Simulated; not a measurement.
Run report: ZnO, geometry relaxation

System: ZnO (4 atoms in the cell).
Method: DFT, PBE, plane-wave PAW, default files, scalar-relativistic, no spin polarisation.

It belongs to a series of runs on one base structure; here: z stretched by +1 %, ions relaxed.

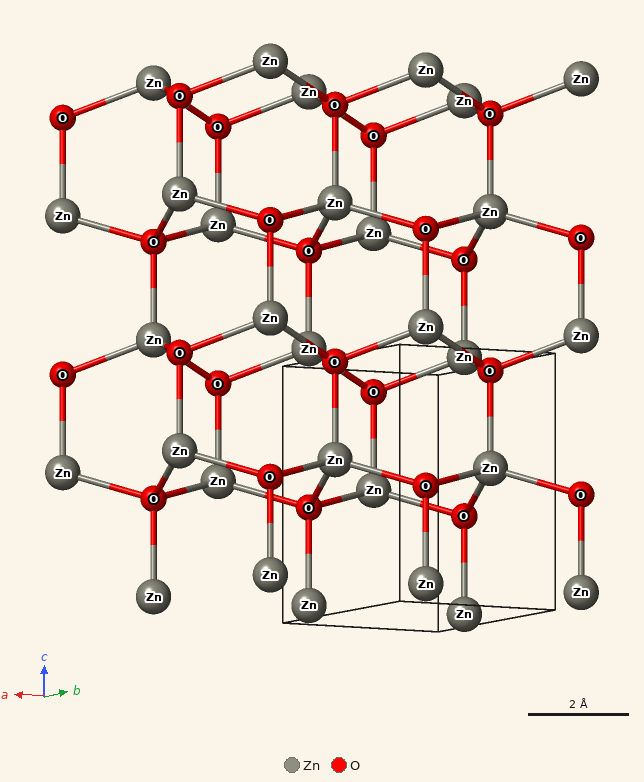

The input geometry (ball-and-stick view of the cell of the calculation, repeated 3 × 2 × 2, seen at an oblique angle). Near neighbours in the crystal (not all of them lie inside the picture): Zn has 4 O at 1.98 to 2.00 Å; O has 4 Zn at 1.98 to 2.00 Å.

Summary

```csv
quantity,value
outcome,converged
space group (tolerance 0.01 Å),P6₃mc (186)
electrons treated,36
free energy,−7773.6798 eV
Fermi energy,7.484 eV
gap on the k-point mesh,0.78 eV
pressure,3.49 GPa
final volume,48.06 Å³
field gradient V_zz (10²¹ V/m²),"Zn 0.38, Zn 0.38, O −0.0453, O −0.0453"
largest force (length of the vector) at the end,0.002 eV/Å
final cell,"a = 3.249 Å, b = 3.249 Å, c = 5.256 Å, α = 90.00°, β = 90.00°, γ = 120.00°"
hardware,"1 thread of AMD EPYC (Zen 5), 64 GiB of memory available, shared host"
wall time,6.2 s
peak memory,0.48 GiB
```

Notes

Warnings of the run: the SCF threshold is looser than advised for the printed stress.

Input
```yaml
crystal:
  lattice:
    - [3.2494, 0.0, 0.0]
    - [-1.6247, 2.8140629471, 0.0]
    - [0.0, 0.0, 5.255838]
  atoms:
    - { symbol: Zn, position: [0.3333333333, 0.6666666667, 0.0004799578] }
    - { symbol: Zn, position: [0.6666666667, 0.3333333333, 0.5004799578] }
    - { symbol: O, position: [0.3333333333, 0.6666666667, 0.3816200422] }
    - { symbol: O, position: [0.6666666667, 0.3333333333, 0.8816200422] }
kpoints:
  mp_grid: { grid: [11, 11, 6] }
scf:
  occupations: { method: fermi_dirac, width: 0.02 }
hamiltonian:
  xc: pbe
  pseudopotentials: { kind: paw }
output:
  forces: true
  stress: true
  populations: true
  efg:
    quadrupole_moments_barn: { Zn: 0.122, O: -0.02558 }
    contact_densities: true
  write_density: true
  write_potential: true
  elf: true
  volumetric_format: npy
relax:
  f_tol: 0.02
  max_steps: 60
```

Launched with:
```bash
dft run input.yaml --threads 1 --pin off --max-ram 3072MiB --backend cpu --events-out ev --progress --plain --runs-dir out
```

Log
```
Warning: output.stress: scf.convergence.dr2_threshold = 1e-7 eV (the SCF's general default) is looser than the 4e-10 eV advised for a printed stress (1e-10 eV for each atom of the cell: 4). What an SCF threshold leaves in a stress goes as its square root, and in the free energy as the threshold itself, and one threshold admits the most on a small cell: of the crystals measured, under no hybrid functional and no lock of the moments, on runs that ended without the residual-converged pass, on stresses that held no estimate of that error, the worst erred by over 100 MPa in a component at 1e-7 eV an atom and by under 5 at 1e-10. Every solve of this run answers to scf.convergence.dr2_threshold, and the tensor of one is reported: a single SCF on the reported geometry and on this run's grids (its basis.xc_grid and basis.ecutrho_ratio typed), with scf.convergence.dr2_threshold at 4e-10 eV or tighter, prints it and tightens no other solve. Else set scf.convergence.dr2_threshold to 4e-10 eV or tighter. The threshold is an SCF's pass mark: one that does not reach it within its budget of iterations ends unconverged, or closes short of it on a stop that the run arms, and scf.convergence.dr2_threshold's page says what that costs each kind of run
Engine: dft, x86_64-unknown-linux-gnu
Pseudopotentials: kind: paw
Pseudopotential: Zn, paw, valence charge 12, recommended cutoff 420 eV (normal), Zn.paw
Pseudopotential: O, paw, valence charge 6, recommended cutoff 420 eV (normal), O.paw
Functional definition: PBE
  parameter kappa = 0.804
  parameter beta = 0.06672455060314922
  exchange = pbe_x(kappa = kappa, mu = beta*pi^2/3)
  correlation = pbe_c(beta = beta)
Crystal: 4 atoms, lattice volume = 48.059 Å³
Basis set: ecut = 420 eV, 941 PW (Γ), exchange–correlation on 48×48×72 points (8 copies of the dense FFT grid, shifted against one another)
Bands: 22, of which v1, the nominal top of the filled ones, is band 18 counted from 1 (17 counted from 0)
Symmetry: 12 space group operations
Space group: P63mc (ITA 186), of the structure as read, at distance tolerance 3.6e-5 Å
k-points: 64 of 726 (time reversal used)
Non-local potential: Zn, projectors of the file, l = 0: 2, l = 1: 2, l = 2: 3, l = 3: 1
Non-local potential: O, projectors of the file, l = 0: 2, l = 1: 2, l = 2: 1
PAW form: soft (Blöchl's): semilocal exchange-correlation on the pseudo side does not see the compensation charge
PAW one-centre angular grid: Zn, 590 points (default); XC on 64 Gauss nodes
PAW one-centre angular grid: O, 110 points (default); XC on 64 Gauss nodes
Initial density: superposition of atomic densities (neutral atoms: chi_scale 0, normalization atom), corrected by the library's trained network
Initial wavefunctions: pseudopotential atomic-orbital guess
Functional: x = pbe(κ = 0.804, μ = 0.2195149727645171), c = pbe(β = 0.06672455060314922)
SCF iter   1: F=—  HF=-7773.677138 eV  |F-HF|=—  |Δ(HF+E_count)|=         —  Δρ=6.38e-4  dr2=5.66e-5  ethr=1.77e-3  ⟨swp⟩=6.0  Hψ=6256  notcnv=0
preconditioner: auto → Resta (q_TF=auto, 2.600 Å⁻¹)  ε∞=7.5  [insulator: Δε(μ)=0.778 eV  Ē_g=12.636 eV  σ=0.020 eV  W_gap=1.00  n_scr=22 (ndim 8)  ℏωp=32.1 eV  f_vac=0.039  D(μ)=0.00/eV (n_scr^D=0)  ε∞_Penn≈7.5]
SCF iter   2: F=—  HF=-7773.678549 eV  |F-HF|=—  |Δ(HF+E_count)|=   1.41e-3  Δρ=4.13e-4  dr2=2.78e-5  ethr=1.57e-7  ⟨swp⟩=3.0  Hψ=3806  notcnv=0
SCF iter   3: F=—  HF=-7773.678616 eV  |F-HF|=—  |Δ(HF+E_count)|=   6.79e-5  Δρ=2.46e-4  dr2=1.24e-5  ethr=7.71e-8  ⟨swp⟩=2.0  Hψ=2428  notcnv=0
iter 4 did not close the SCF: its close was put off for the readings that it lacked (scf_convergence_deferred on its scf_iter line)
SCF iter   4: F=-7773.678667 eV  HF=-7773.678666 eV  |F-HF|=8.76e-7  |Δ(HF+E_count)|=   4.94e-5  Δρ=7.36e-5  dr2=1.69e-6  ethr=3.45e-8  ⟨swp⟩=2.0  Hψ=2489  notcnv=0
iter 5 did not close the SCF: its close was put off for the readings that it lacked (scf_convergence_deferred on its scf_iter line)
SCF iter   5: F=-7773.678668 eV  HF=-7773.678668 eV  |F-HF|=3.00e-8  |Δ(HF+E_count)|=   1.76e-6  Δρ=2.24e-5  dr2=1.72e-7  ethr=4.70e-9  ⟨swp⟩=2.1  Hψ=2509  notcnv=0
SCF iter   6: F=-7773.678668 eV  HF=-7773.678668 eV  |F-HF|=5.38e-8  |Δ(HF+E_count)|=   2.13e-7  Δρ=1.32e-5  dr2=6.44e-8  ethr=4.78e-10  ⟨swp⟩=5.6  Hψ=9181  notcnv=0
SCF 1 converged in 6 iterations: F = -7773.678668 eV  dr2 = 6.44e-8
  greatest PAW one-centre occupation: 0.987 electrons in one spin orbital (limit 2), on the Zn atom at site 1 (counted from 0), in its partial waves of l = 2
relax step   1: F+E_penalty+E_count = -7773.67866793 eV  Δ(F+E_penalty+E_count) = +0.000e0 eV  max|allowed force component| = 8.236e-2 eV/Å  Δτ_max = 0.0000 Å  (6 SCF iters, dr2 threshold 1.00e-5 eV, accepted)
Initial density: handed on by an earlier stage of this run
Initial wavefunctions: those handed on with the density
iter 1 solved again at ethr=4.61e-8 eV; its pass at ethr=3.10e-3 eV (dr2=1.66e-5 eV) is discarded
SCF iter   1: F=—  HF=-7773.679019 eV  |F-HF|=—  |Δ(HF+E_count)|=         —  Δρ=2.91e-4  dr2=1.72e-5  ethr=4.61e-8  ⟨swp⟩=2.0  Hψ=4686  notcnv=0
preconditioner: auto → Resta (q_TF=auto, 2.600 Å⁻¹)  ε∞=7.5  [insulator: Δε(μ)=0.777 eV  Ē_g=12.632 eV  σ=0.020 eV  W_gap=1.00  n_scr=22 (ndim 8)  ℏωp=32.1 eV  f_vac=0.036  D(μ)=0.00/eV (n_scr^D=0)  ε∞_Penn≈7.5]
SCF iter   2: F=—  HF=-7773.679048 eV  |F-HF|=—  |Δ(HF+E_count)|=   2.91e-5  Δρ=1.40e-4  dr2=4.12e-6  ethr=4.61e-8  ⟨swp⟩=2.4  Hψ=2334  notcnv=0
SCF iter   3: F=-7773.679046 eV  HF=-7773.679046 eV  |F-HF|=3.52e-8  |Δ(HF+E_count)|=   1.29e-6  Δρ=1.55e-5  dr2=8.91e-8  ethr=1.18e-9  ⟨swp⟩=6.5  Hψ=9981  notcnv=0
SCF 2 converged in 3 iterations: F = -7773.679046 eV  dr2 = 8.91e-8
  greatest PAW one-centre occupation: 0.987 electrons in one spin orbital (limit 2), on the Zn atom at site 0 (counted from 0), in its partial waves of l = 2
relax step   2: F+E_penalty+E_count = -7773.67904636 eV  Δ(F+E_penalty+E_count) = -3.784e-4 eV  max|allowed force component| = 6.780e-2 eV/Å  Δτ_max = 0.0013 Å  (3 SCF iters, dr2 threshold 4.24e-7 eV, accepted)
SCF iter   1: F=—  HF=-7773.679939 eV  |F-HF|=—  |Δ(HF+E_count)|=         —  Δρ=1.35e-3  dr2=3.72e-4  ethr=1.03e-5  ⟨swp⟩=3.1  Hψ=4096  notcnv=0
preconditioner: auto → Resta (q_TF=auto, 2.600 Å⁻¹)  ε∞=7.5  [insulator: Δε(μ)=0.777 eV  Ē_g=12.630 eV  σ=0.020 eV  W_gap=1.00  n_scr=22 (ndim 8)  ℏωp=32.1 eV  f_vac=0.035  D(μ)=0.00/eV (n_scr^D=0)  ε∞_Penn≈7.5]
SCF iter   2: F=—  HF=-7773.679801 eV  |F-HF|=—  |Δ(HF+E_count)|=   1.38e-4  Δρ=6.44e-4  dr2=8.91e-5  ethr=1.03e-6  ⟨swp⟩=2.0  Hψ=2796  notcnv=0
SCF iter   3: F=—  HF=-7773.679824 eV  |F-HF|=—  |Δ(HF+E_count)|=   2.32e-5  Δρ=6.31e-5  dr2=1.50e-6  ethr=2.48e-7  ⟨swp⟩=2.0  Hψ=2357  notcnv=0
SCF iter   4: F=—  HF=-7773.679825 eV  |F-HF|=—  |Δ(HF+E_count)|=   1.57e-6  Δρ=3.64e-5  dr2=4.18e-7  ethr=2.78e-10  ⟨swp⟩=8.8  Hψ=11322  notcnv=0
SCF iter   5: F=-7773.679825 eV  HF=-7773.679825 eV  |F-HF|=5.66e-8  |Δ(HF+E_count)|=   1.77e-7  Δρ=1.56e-5  dr2=9.48e-8  ethr=2.78e-10  ⟨swp⟩=6.0  Hψ=9748  notcnv=0
SCF 3 converged in 5 iterations: F = -7773.679825 eV  dr2 = 9.48e-8
relax step   3: F+E_penalty+E_count = -7773.67982522 eV  Δ(F+E_penalty+E_count) = -7.789e-4 eV  max|allowed force component| = 2.292e-3 eV/Å  Δτ_max = 0.0058 Å  (5 SCF iters, accepted)
```

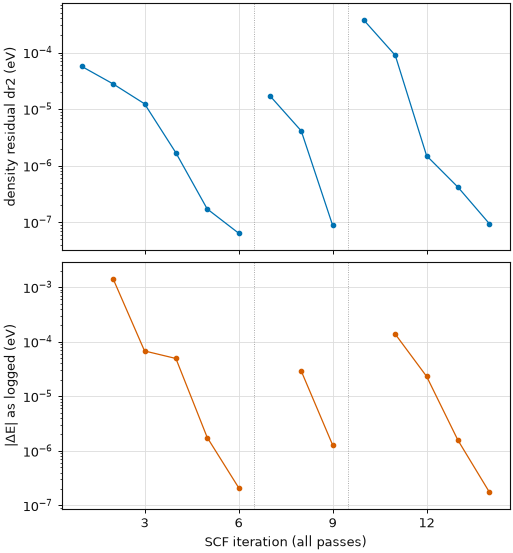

Convergence of the self-consistent field: density residual dr2 and size of the energy change against the SCF iteration. The dotted lines part the SCF passes of the relaxation: geometry steps, rejected trials and re-solves on a re-selected basis. The passes take 6, 3 and 5 iterations.

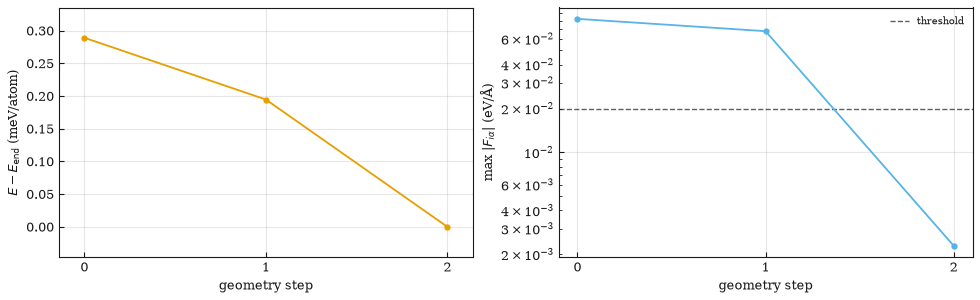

Progress of the relaxation, step by step (the first geometry is step 0 here and step 1 in the log). The energy falls by 0.3 meV per atom in 2 geometry steps. The largest force component goes from 0.082 to 0.0023 eV/Å. The largest moves, 0.007 Å, are those of Zn1, Zn2, O3 and O4. Largest moves by element: Zn 0.007 Å, O 0.007 Å. The cell doesn't change. Distances before and after: Zn1–O3 2.003 → 1.989 Å, Zn1–O4 1.977 → 1.982 Å. The space group stays P6_3mc (No. 186). (Atoms are counted from 1 in the order of the input.)

```
NSCF: frozen V_eff on 64 k-points
the band table was solved once a step of the walk had ended and its energy, with any forces and stress, was formed, with the checks that follow a solve (7068 applications of the Hamiltonian). They found nothing against the state; the energy, forces and stress were not computed again (output.eigenvalues in the input reference)
SCF converged after 5 iterations
Free energy (F): -7773.679825 eV
Harris-Foulkes:  -7773.679825 eV  (|F-HF|=5.66e-8)
Internal energy: -7773.679825 eV  (E = F + TS)
E sigma→0 (E₀):  -7773.679825 eV
Fermi energy:    7.484295 eV
--- Per-component energies (eV) ---
  E_band       = 61.507651
  E_kinetic    = 611.424927
  E_local      = -4017.448467  (includes V_loc(G=0)·N_el)
  E_nonlocal   = 1335.356699
  E_hartree    = 1650.719492
  E_xc         = -419.842805
  E_vxc        = -289.704650  (∫ρ·V_xc dr)
  E_paw        = -3980.551211  (= ΣΔE_a)
  E_vpaw       = -879.555020  (= ΣTr[D̂ρ^β])
  E_aug_tail   = 0.004243  (compensation charges beyond the density's cutoff)
  E_ewald      = -2953.342704
  E_smearing   = -0.000000  (= −TS)
  E_closure    = -0.000000  (closes the sum)
  Σ components = -7773.679825   (vs F -7773.679825, Δ=0.00e0)
--- Forces (eV/Å), atoms counted from 1 ---
  atom   1  Zn     0.00000000     0.00000000    -0.00231763
  atom   2  Zn     0.00000000    -0.00000000    -0.00231763
  atom   3  O     -0.00000000    -0.00000000     0.00226632
  atom   4  O      0.00000000     0.00000000     0.00226632
  max |Σ_I F_I| component: 1.03e-4 eV/Å
--- Stress (GPa, compression-positive) ---
        3.559002       0.000000      -0.000000
        0.000000       3.559002      -0.000000
       -0.000000      -0.000000       3.361100
  P = ⅓ Tr σ = 3.4930 GPa (34.930 kbar)
--- PAW observables at the nuclei: V_zz in 10²¹ V/m², potentials from the cell's mean, atoms counted from 1 ---
  atom   1  Zn V_zz =    +0.375217   η = 0.0000   by run symmetry: allowed   C_q = +1.1069 MHz
            electrostatic potential = -3944.819015 V   contact ρ = 166591.381655 e/Å³
  atom   2  Zn V_zz =    +0.375217   η = 0.0000   by run symmetry: allowed   C_q = +1.1069 MHz
            electrostatic potential = -3944.819015 V   contact ρ = 166591.381655 e/Å³
  atom   3  O  V_zz =    -0.045324   η = 0.0000   by run symmetry: allowed   C_q = +0.0280 MHz
            electrostatic potential = -623.694719 V   contact ρ = 2156.952255 e/Å³
  atom   4  O  V_zz =    -0.045324   η = 0.0000   by run symmetry: allowed   C_q = +0.0280 MHz
            electrostatic potential = -623.694719 V   contact ρ = 2156.952255 e/Å³
--- Band table (eV; the first three rows and the last of 64) ---
  k-point 0: bands = ["-10.9186", "-10.2143", "1.4245", "1.4245", "1.4583", "1.5170", "1.6159", "1.6159", "2.5715", "2.5715", "2.7743", "2.7743", "3.0448", "6.3050", "6.3050", "6.9975", "7.0856", "7.0856", "7.8633", "12.3041", "15.2282", "19.9922"]
  k-point 1: bands = ["-10.8739", "-10.2640", "1.3993", "1.4104", "1.4314", "1.4314", "1.5965", "1.5965", "2.5899", "2.5899", "2.7663", "2.7663", "3.3534", "6.3582", "6.3582", "6.4381", "7.0339", "7.0339", "8.5072", "12.0596", "15.4476", "19.9971"]
  k-point 2: bands = ["-10.7499", "-10.3980", "1.2495", "1.3035", "1.4548", "1.4548", "1.5493", "1.5493", "2.6371", "2.6371", "2.7397", "2.7397", "4.0358", "5.6435", "6.5033", "6.5033", "6.8938", "6.8938", "9.5038", "11.4130", "16.0785", "18.5005"]
  k-point 63: bands = ["-10.0780", "-10.0780", "1.3747", "1.3747", "1.6673", "1.6673", "2.1473", "2.1473", "2.6049", "2.6049", "3.0619", "3.0619", "3.3966", "3.3966", "4.5206", "4.5206", "5.8374", "5.8374", "14.4875", "14.4875", "15.4456", "15.4456"]
--- Relaxed structure (3 steps of the walk, 3 accepted, 0 SCFs on fresh bases) ---
  F+E_penalty+E_count = -7773.67982522 eV   max|allowed force component| = 2.292e-3 eV/Å
  atoms:
    - { symbol: Zn, position: [0.3333333333333333, 0.6666666666666666, 0.00183172488304203] }
    - { symbol: Zn, position: [0.6666666666666666, 0.3333333333333333, 0.5018317248830421] }
    - { symbol: O, position: [0.3333333333333333, 0.6666666666666666, 0.38026827511695804] }
    - { symbol: O, position: [0.6666666666666666, 0.3333333333333333, 0.8802682751169579] }
--- Löwdin populations: 4 sites ---
  site symbol       q [e]
     0     Zn     10.5760
     1     Zn     10.5760
     2      O      7.2516
     3      O      7.2516
  spilling = 0.009579 (of n_electrons = 36.000000)
```

File populations.tsv
```
# site	symbol	l	j	q
# orbitals = lowdin
# n_electrons = 36.000000
# spilling = 0.009579
0	Zn	0_4S	-	0.599548
0	Zn	2_3D	-	9.976438
1	Zn	0_4S	-	0.599548
1	Zn	2_3D	-	9.976438
2	O	0_2S	-	1.872473
2	O	1_2P	-	5.379124
3	O	0_2S	-	1.872473
3	O	1_2P	-	5.379124
```

File rho_z.tsv
```
# z_ang	rho[e/angstrom^3]
# format = dft-planar-average/11
# lattice	3.249400000	0.000000000	0.000000000
# lattice	-1.624700000	2.814062947	0.000000000
# lattice	0.000000000	0.000000000	5.255838000
# sites	4
# site	30	0.000000000	1.876041965	0.009627249
# site	30	1.624700000	0.938020982	2.637546249
# site	8	-0.000000000	1.876041965	1.998628451
# site	8	1.624700000	0.938020982	4.626547451
0.000000	1.929250e0
0.145995	1.583699e0
0.291991	9.569732e-1
0.437986	4.943402e-1
0.583982	2.691164e-1
0.729978	1.718480e-1
0.875973	1.316753e-1
1.021969	1.272764e-1
1.167964	1.531720e-1
1.313959	2.136154e-1
1.459955	3.229014e-1
1.605951	4.914561e-1
1.751946	6.889009e-1
1.897941	8.594256e-1
2.043937	9.730769e-1
2.189932	1.078397e0
2.335928	1.316582e0
2.481923	1.721590e0
2.627919	1.929250e0
2.773915	1.583699e0
2.919910	9.569732e-1
3.065905	4.943402e-1
3.211901	2.691164e-1
3.357896	1.718480e-1
3.503892	1.316753e-1
3.649887	1.272764e-1
3.795883	1.531720e-1
3.941878	2.136154e-1
4.087874	3.229014e-1
4.233869	4.914561e-1
4.379865	6.889009e-1
4.525861	8.594256e-1
4.671856	9.730769e-1
4.817851	1.078397e0
4.963847	1.316582e0
5.109843	1.721590e0
```

Trajectory as extended XYZ (Å, eV, eV/Å), 3 frames, from step=1 to step=3
```
4
Lattice="3.2494 0.0000 0.0000 -1.6247 2.8141 0.0000 0.0000 0.0000 5.2558" Properties=species:S:1:pos:R:3:forces:R:3 step=1 energy=-7773.67867
Zn    0.0000    1.8760    0.0025    0.0000   0.0000   0.0824
Zn    1.6247    0.9380    2.6304    0.0000   0.0000   0.0824
O     0.0000    1.8760    2.0057    0.0000   0.0000  -0.0824
O     1.6247    0.9380    4.6337    0.0000   0.0000  -0.0824
4
Lattice="3.2494 0.0000 0.0000 -1.6247 2.8141 0.0000 0.0000 0.0000 5.2558" Properties=species:S:1:pos:R:3:forces:R:3 step=2 energy=-7773.67905
Zn    0.0000    1.8760    0.0038    0.0000   0.0000   0.0677
Zn    1.6247    0.9380    2.6317    0.0000   0.0000   0.0677
O     0.0000    1.8760    2.0045    0.0000   0.0000  -0.0679
O     1.6247    0.9380    4.6324    0.0000   0.0000  -0.0679
4
Lattice="3.2494 0.0000 0.0000 -1.6247 2.8141 0.0000 0.0000 0.0000 5.2558" Properties=species:S:1:pos:R:3:forces:R:3 step=3 energy=-7773.67983
Zn    0.0000    1.8760    0.0096    0.0000   0.0000  -0.0023
Zn    1.6247    0.9380    2.6375    0.0000   0.0000  -0.0023
O     0.0000    1.8760    1.9986    0.0000   0.0000   0.0023
O     1.6247    0.9380    4.6265    0.0000   0.0000   0.0023
```

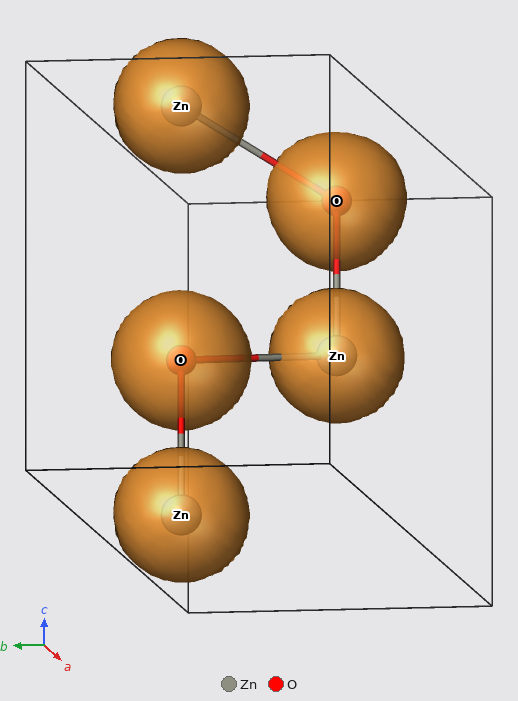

Isosurface of the valence charge density (pseudo) at 1 e/Å³ (orange), seen at an oblique angle. Sticks mark near contacts. The outline is the cell set on symmetry axes. At this value the density breaks into separate islands; it holds about 70 % of the electrons treated as valence. It is pinched off along the Zn–O (1.98 Å) contacts. On the grid the lowest density along these lines, outside the cores, is 0.58 e/Å³ (Zn–O, 1.98 Å). In a PAW calculation such maps are meaningful between the atoms, not at the nuclei.

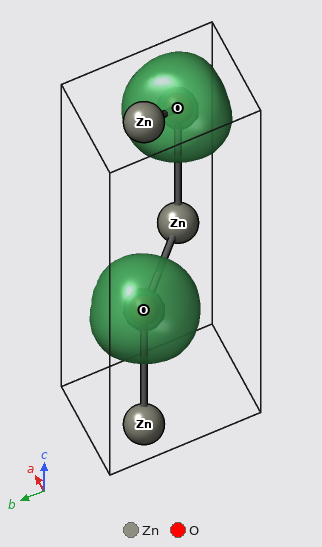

Isosurface of the electron localisation function at 0.65 (green), seen at an oblique angle. Core shells and regions of very low density are left out. Sticks mark near contacts. The outline is the cell set on symmetry axes. Profiles from the grid: Zn–O (1.98 Å): the ELF is about 0.25 at the midpoint.
